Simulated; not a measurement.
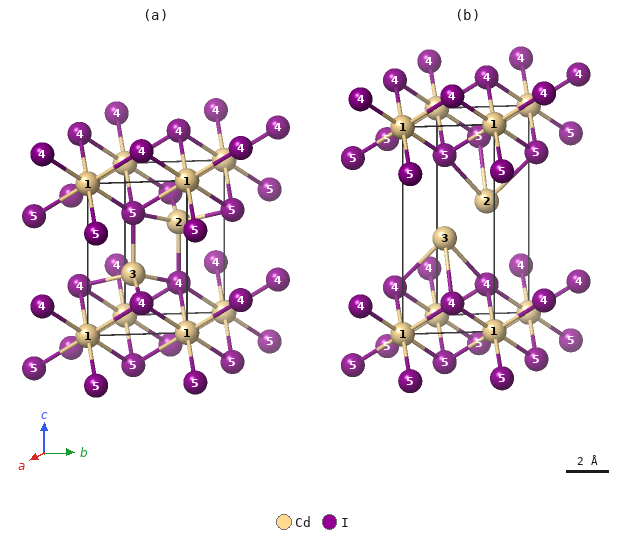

The structure of crystalline Cd3I2 (built on the A-type sesquioxide_164 type) (coarse preliminary run) before (left) and after (right) a relaxation, at one scale.

Style: ball-and-stick. Shown: the cell of the calculation, slightly off an axis.

Case: anti-A-type sesquioxide type (P-3m1, No. 164).

Level of theory: DFT PBE, scalar-relativistic, plane waves, PAW. (plane-wave cutoff 420 eV; k-point mesh 6 × 6 × 2; occupations gaussian; smearing width 0.1 eV; no spin polarisation; cell and atoms relaxed; force threshold 0.04 eV/Å; at most 70 steps)

Describe what moved and what it gained.

Answer. After 15 accepted moves (17 points after the start) the energy has fallen by 437 meV per atom. The largest force component goes from 0.91 to 0.032 eV/Å. The pressure goes from 7.77 to −0.27 GPa. The SCF was repeated twice at an unchanged geometry on a basis and grid sized afresh for the cell, which shifted the energy by 20.5 meV per atom at most. The largest moves relative to the cell, 0.77 Å, are those of I4 and I5. I5 goes along +c. By element the largest moves are I 0.77 Å, Cd 0.74 Å. Cell: a = b 4.844 → 4.482 Å (−7.5 %), c 7.536 → 10.257 Å (+36.1 %). Volume +16.6 %. Near-neighbour distances that change, for instance: Cd2–I4 3.014 → 4.125 Å, Cd2–I5 2.917 → 3.696 Å, Cd1–I4 3.351 → 3.122 Å. Near contacts open: Cd2–I4 (3.01 → 4.13 Å), Cd3–I5 (3.01 → 4.13 Å). The space group stays P-3m1 (No. 164).

Limits of the set-up: the k-point mesh may be coarse for a cell with partly filled bands.

The PBE cell relaxation behind this (5 atoms in its input) took 74 s of wall time on one thread of Intel Xeon 6975P-C (Granite Rapids), with a peak memory of 0.5 GiB. The command was `dft run input.yaml --threads 1 --pin off --max-ram 2560MiB --backend cpu --events-out ev --progress --plain --runs-dir out`. The host was shared, so the time is rough. The program was a development build.
